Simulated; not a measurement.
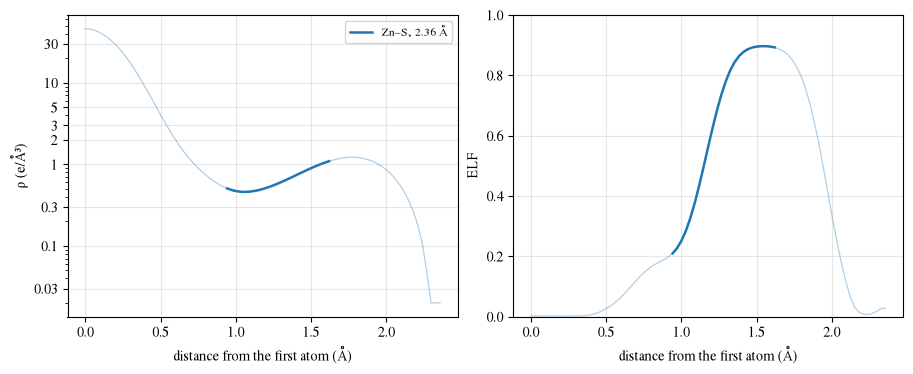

*ZnS. Valence electron density and electron localisation function along straight lines between neighbouring atoms. Thin, pale parts lie inside the atomic spheres.*

Space group F-43m; a generated structure, not necessarily the stable one.

These are results of DFT PBE, scalar-relativistic, plane waves, PAW, not measurements.

In a PAW calculation such maps are meaningful between the atoms, not at the nuclei.

```
CELL_PARAMETERS angstrom
3.84936 0.00000 0.00000
-1.92468 3.33365 0.00000
0.00000 0.00000 9.42752
ATOMIC_POSITIONS crystal
Zn 0.00000 0.00000 0.99991
S 0.00000 0.00000 0.25009
Zn 0.33333 0.66667 0.33325
S 0.33333 0.66667 0.58342
Zn 0.66667 0.33333 0.66658
S 0.66667 0.33333 0.91675
```

What can be read from the curves?

Answer. Zn–S (2.36 Å): ρ at the midpoint is about 0.5 e/Å³; the ELF peaks at about 0.90 in the valence shell of S, 0.8 Å from its nucleus, and is about 0.55 at the midpoint.

Run time: a run of the PBE cell relaxation behind this (6 atoms in its input) took 1.9 min of wall time on one thread of Arm Neoverse V1, with a peak memory of 0.48 GiB. The host was shared, so the time is rough. The program was a development build.
